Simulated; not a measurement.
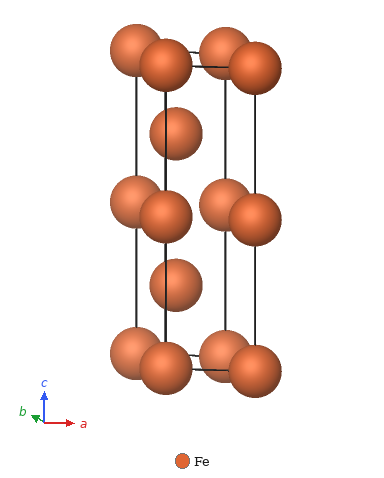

View slightly off an axis, drawn as a spheres-only model. Thin lines show the unit cell, with boundary atoms drawn in all their periodic places. Cell: a = 2.54 Å, b = 2.54 Å, c = 8.61 Å, α = 90.00°, β = 90.00°, γ = 120.00°.

Its origin is a structure type filled with this element by a generator (whether the element takes this form wasn't checked). Earlier steps of the study may have refined or changed the cell and positions. The program was used for an electronic-structure calculation on it.

> Caption:

The element is iron. Strictly the space group is P-3m1 (No. 164, within 0.01 Å). It is a distorted form of a primitive hexagonal structure, space group P6_3/mmc (No. 194) within 0.25 Å: hexagonal close-packed (Mg type). The cell holds four atoms. The neighbours of Fe are twelve Fe in an anticuboctahedral arrangement at about 2.5 to 2.6 Å.

Level of theory and settings: DFT PBE, scalar-relativistic, plane waves, PAW, 600 eV cutoff, the zone sampled with 18×18×5 points, Gaussian smearing of 0.05 eV, collinear spins.

> Which atoms carry magnetic moments in this run, and how do they order?

The state reached is antiferromagnetic. Sizes: Fe 2.1 μB; net moment 0.0 μB in the run's cell of 4 atoms.

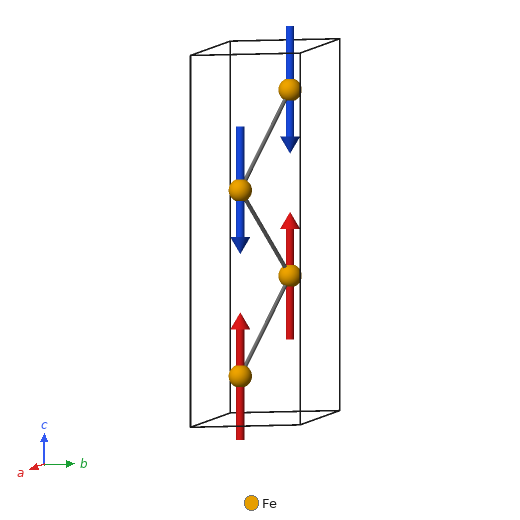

Site moments above 0.25 μB as arrows, small induced ones on non-metal atoms left out (red along the largest or up, blue against, purple across). The run's cell of 4 atoms is drawn, so axes and origin can differ from the first picture.

> Does it come out as a metal, or with a gap?

No gap: in this calculation bands cross the Fermi level.

> Does the calculation find this structure at rest?

No. All forces vanish to within 0.01 eV/Å. The pressure is -11.8 GPa, so the cell would contract.

The run behind this (4 atoms in its input, 2 SCF iterations) needed 5 min of wall time on 2 threads (processor not recorded). The program was a development build.
